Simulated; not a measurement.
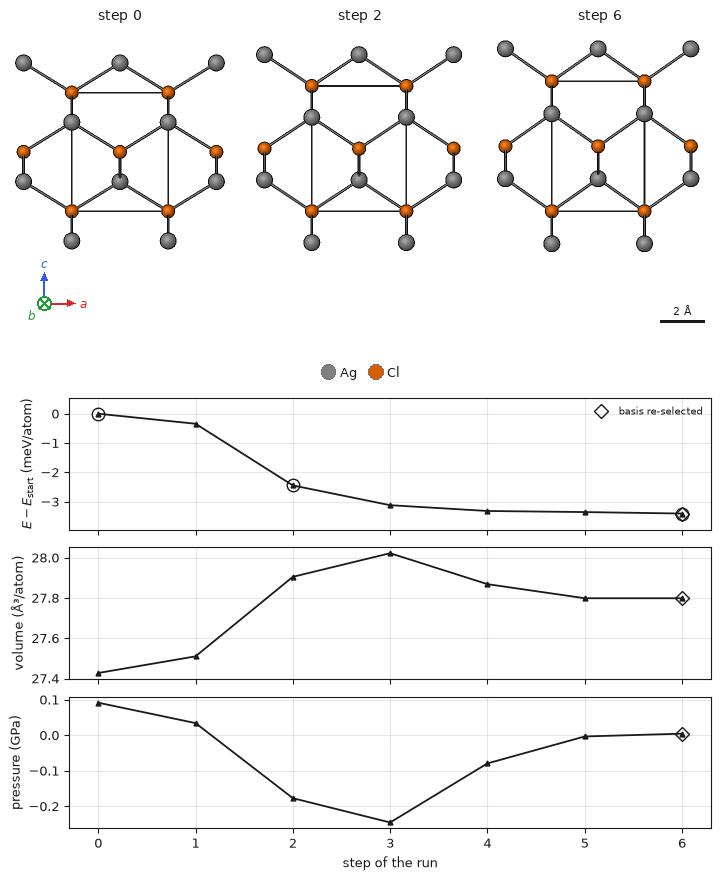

Frames of a relaxation of a crystal of AgCl (a generated structure, set up in I-4m2), marked on the history of the run. A ball-and-stick model of the conventional cell (2 times the calculation's cell), seen along the b axis. Lengths and directions refer to the drawn axes.

Method: DFT PBE, scalar-relativistic, plane waves, PAW.

The input:
```yaml
crystal:
  lattice:
    - [-2.2333800753, 2.2333800753, 2.7493374001]
    - [2.2333800753, -2.2333800753, 2.7493374001]
    - [2.2333800753, 2.2333800753, -2.7493374001]
  atoms:
    - { symbol: Ag, position: [0.25, 0.75, 0.5] }
    - { symbol: Cl, position: [0.0, 0.0, 0.0] }
basis:
  ecutwfc: 420
kpoints:
  mp_grid: { grid: [8, 8, 8] }
hamiltonian:
  xc: pbe
scf:
  occupations: { method: gaussian, width: 0.02 }
output:
  forces: true
  stress: true
  eigenvalues: true
relax:
  adjacent_minimum: "off"
  f_tol: 0.01
  max_steps: 80
  cell: { stress_tol: 0.05 }
```

Command:
```bash
dft run input.yaml --threads 1 --pin off --max-ram 2560MiB --backend cpu --events-out ev --progress --plain --runs-dir out
```

Describe the path.

Answer. After 5 accepted moves (6 points after the start) the energy has fallen by 3.4 meV per atom. All forces vanish by symmetry, so only the cell relaxes. The pressure goes from 0.09 to 0.00 GPa. The SCF was repeated once at an unchanged geometry on a basis and grid sized afresh for the cell, which shifted the energy by 0.1 meV per atom at most. No atom moves by more than 0.005 Å relative to the cell. The volume changes by +1.4 %, with a = b 4.467 → 4.296 Å (−3.8 %), c 5.499 → 6.024 Å (+9.5 %). Bond angles that change, for instance: Cl2–Ag1–Cl2 116.8° → 109.9°, Ag1–Cl2–Ag1 116.8° → 109.9°, Cl2–Ag1–Cl2 105.9° → 109.2°. The space group, which depends on the tolerance, stays I-4m2 (No. 119). Energy changes below include the shifts from bases selected anew. From step 0 to 2: volume +1.7 %, energy −2.4 meV per atom. From step 2 to 6: volume −0.4 %, energy −1.0 meV per atom.

```
step  E − E(0), meV/atom  pressure, GPa  volume, Å³/atom                      note
   0                0.00           0.09           27.427                          
   1               -0.34           0.03           27.510                          
   2               -2.44          -0.18           27.905                          
   3               -3.12          -0.25           28.022                          
   4               -3.31          -0.08           27.869                          
   5               -3.35           0.00           27.799                          
   6               -3.40           0.00           27.799  same geometry, new basis
```

Run time: the PBE cell relaxation behind this (2 atoms in its input) took 36 s of wall time on one thread of Arm Neoverse V1, with a peak memory of 0.37 GiB. The host was shared with other jobs. The program was a development build.
